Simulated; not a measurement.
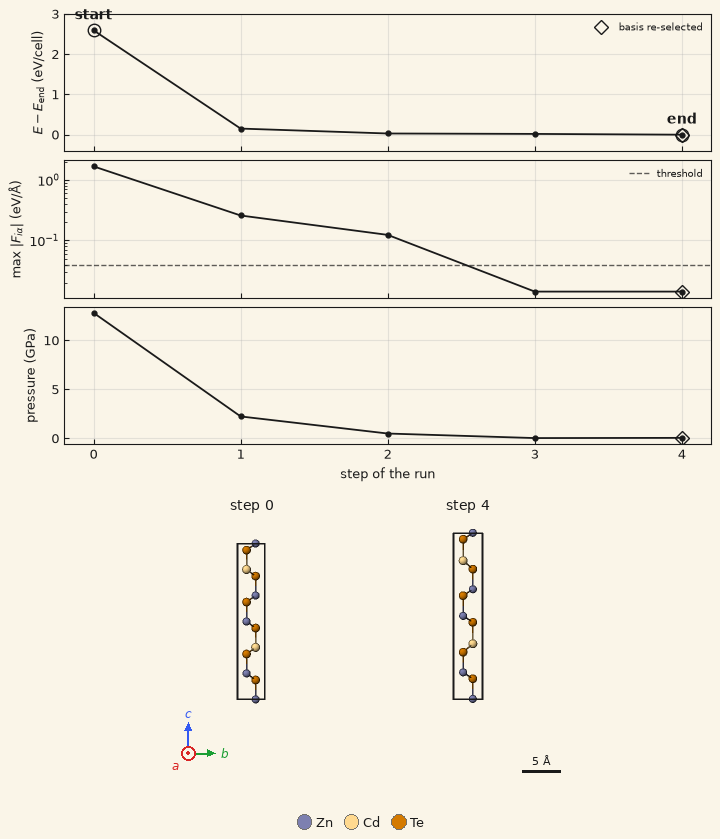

First and last geometry of a relaxation of crystalline Zn$_{2}$CdTe$_{3}$ (a generated structure, set up in P6_3mc) (coarse preliminary run), with the history of the run. The picture is a ball-and-stick view of the cell of the calculation, seen along the a axis.

The calculation used an electronic-structure code, DFT PBE, scalar-relativistic, plane waves, PAW. Set-up: plane-wave cutoff 420 eV; k-point mesh 6 × 6 × 1; occupations gaussian; smearing width 0.1 eV; no spin polarisation; cell and atoms relaxed; force threshold 0.04 eV/Å; at most 70 steps.

Q: What do the curves and the structures tell?

A: It converged. The largest moves relative to the cell, 0.15 Å, are those of Te atoms. Largest moves by element: Te 0.15 Å, Zn 0.08 Å, Cd 0.04 Å. Cell: a = b 4.184 → 4.458 Å (+6.5 %), c 20.713 → 22.075 Å (+6.6 %). Volume +21.0 %. Among the contacts that change: Cd–Te 2.575 → 2.844 Å, Cd–Te 2.570 → 2.810 Å, Te–Zn 2.570 → 2.712 Å, Te–Zn 2.575 → 2.685 Å. Among the angles between lasting bonds that change: Te–Cd–Te 109.0° → 105.0°, Cd–Te–Cd 109.0° → 105.0°, Zn–Te–Cd 110.0° → 113.7°. The space group stays P6_3mc (No. 186). The energy falls by 2.592 eV per cell of the calculation in 3 accepted moves (4 points after the start). Largest force component: 1.7 eV/Å at the start, 0.014 eV/Å at the end. The pressure goes from 12.81 to 0.05 GPa. The SCF was repeated once at an unchanged geometry on a basis and grid sized afresh for the cell, which shifted the energy by 19.2 meV per cell of the calculation at most.

Cost: the PBE cell relaxation behind this (12 atoms in its input) needed 2.4 min (wall time) on one thread of Arm Neoverse V2, with a peak memory of 0.71 GiB. Command: `dft run input.yaml --threads 1 --pin off --max-ram 2560MiB --backend cpu --events-out ev --progress --plain --runs-dir out`. The host was shared, so the time is rough. The program was a development build.
